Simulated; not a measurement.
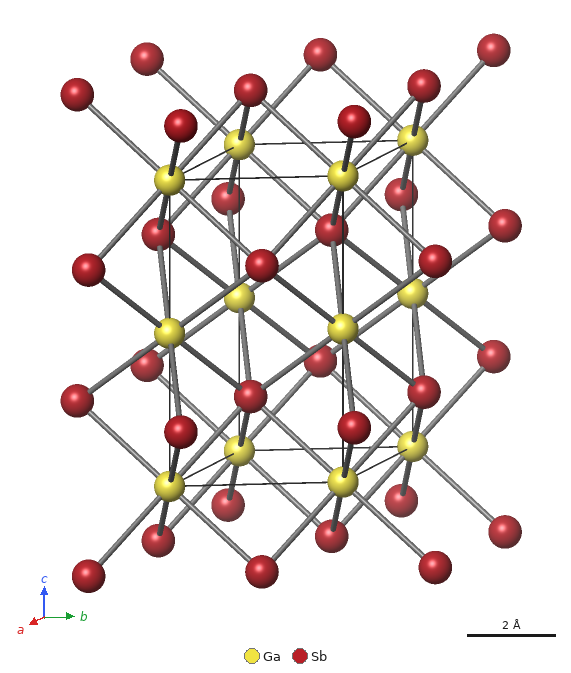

This ball-and-stick model is shown slightly off an axis. The parallelepiped is the conventional unit cell. The bonded neighbours beyond the faces are included. Cell: a = 3.98 Å, b = 3.98 Å, c = 7.16 Å, α = 90.00°, β = 90.00°, γ = 120.00°.

The cell started as a structure type filled with these elements by a generator (whether the compound takes this form wasn't checked). Earlier steps of the study may have refined or changed the cell and positions. It went into a calculation with the program.

Give a description of the structure.

The stoichiometry is GaSb. The atoms follow space group P6_3/mmc (No. 194); the Bravais lattice is primitive hexagonal. It adopts the structure known as nickel arsenide (NiAs) type. Counting shared atoms by their share gives 2 Ga, 2 Sb, or 4 atoms. The coordination shell of Ga holds six Sb in an octahedral arrangement at about 2.9 Å. Sb is linked to six Ga in a distorted trigonal prismatic arrangement at about 2.9 Å. The bonds build a three-dimensional framework.

Theory: DFT PBE, scalar-relativistic, plane waves, PAW. Numerical settings: a basis cut at 420 eV, k-grid 15×15×8, Gaussian smearing of 0.1 eV, no spin polarisation.

Is it conducting or gapped at this level?

No gap: in this calculation bands cross the Fermi level.

How are the electrons shared out in a Bader analysis?

Ga +0.21 e; Sb -0.21 e.

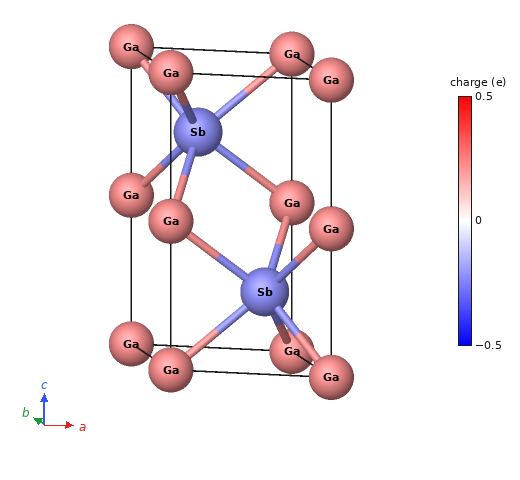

The atoms coloured by those charges. The run's cell of 4 atoms is drawn.

Do the forces and the stress vanish for this geometry?

Yes. All forces vanish to within 0.01 eV/Å. The pressure is 0.0 GPa, close to zero.

Run time: the PBE single point behind this (4 atoms in its input) took 83 s on one thread of Arm Neoverse V2, with a peak memory of 0.75 GiB. Launch command: `dft run input.yaml --threads 1 --pin off --max-ram 2048MiB --backend cpu --events-out ev --progress --plain --runs-dir out`. The host was shared, so the time is rough. The program was a development build.
